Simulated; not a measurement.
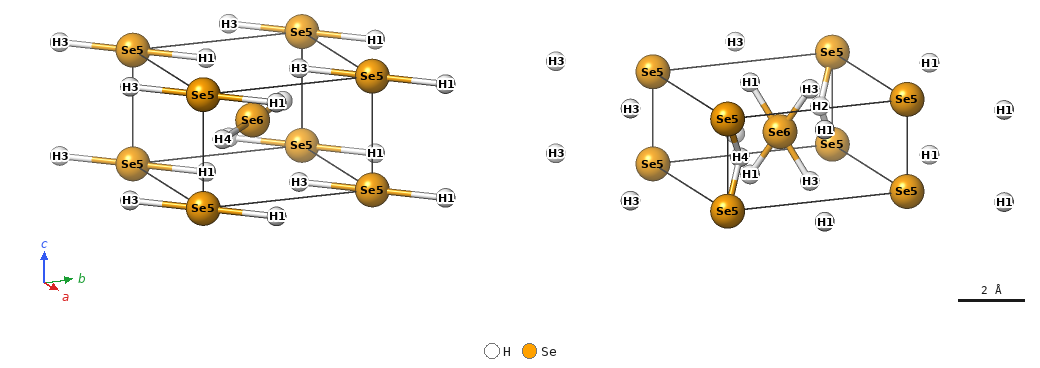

Two geometries of crystalline H2Se (built on the rutile_136 type) (coarse preliminary run), drawn at one scale. One is the start of a relaxation, the other its converged end. The picture is a ball-and-stick view of the cell of the calculation, seen slightly off an axis.

These are results of DFT PBE, scalar-relativistic, plane waves, PAW, not measurements. Settings: plane-wave cutoff 420 eV; k-point mesh 4 × 4 × 6; occupations gaussian; smearing width 0.1 eV; no spin polarisation; cell and atoms relaxed; force threshold 0.04 eV/Å; at most 70 steps.

Which geometry has the lower energy?

Answer. The right one is the relaxed one. Case: rutile type (P4_2/mnm, No. 136). The energy falls by 546 meV per atom in 10 accepted moves (11 points after the start). Largest force component: 0.19 eV/Å at the start, 0.027 eV/Å at the end. Pressure: −12.06 GPa at the start and 0.13 GPa at the end. The SCF was repeated once at an unchanged geometry on a basis and grid sized afresh for the cell, which shifted the energy by 0.2 meV per atom at most. The largest moves relative to the cell, 0.64 Å, are those of H1, H2, H3 and H4. H2 goes along [−1 1 0]. Se stays in place. The volume changes by −8.8 %, with a = b 5.595 → 5.939 Å (+6.2 %), c 3.604 → 2.918 Å (−19.0 %). Near-neighbour distances that change, for instance: H1–Se5 2.421 → 3.210 Å, Se5–Se5 3.604 → 2.918 Å, H1–Se6 2.367 → 1.763 Å. New near contacts form: H1–Se6 (2.37 → 1.76 Å), H2–Se5 (2.37 → 1.76 Å), H3–Se6 (2.37 → 1.76 Å), H4–Se5 (2.37 → 1.76 Å). The space group stays P4_2/mnm (No. 136). Cost: 22 s on 1 thread of Intel(R) Xeon(R) 6975P-C (Granite Rapids) (shared host), peak memory 0.4 GiB.
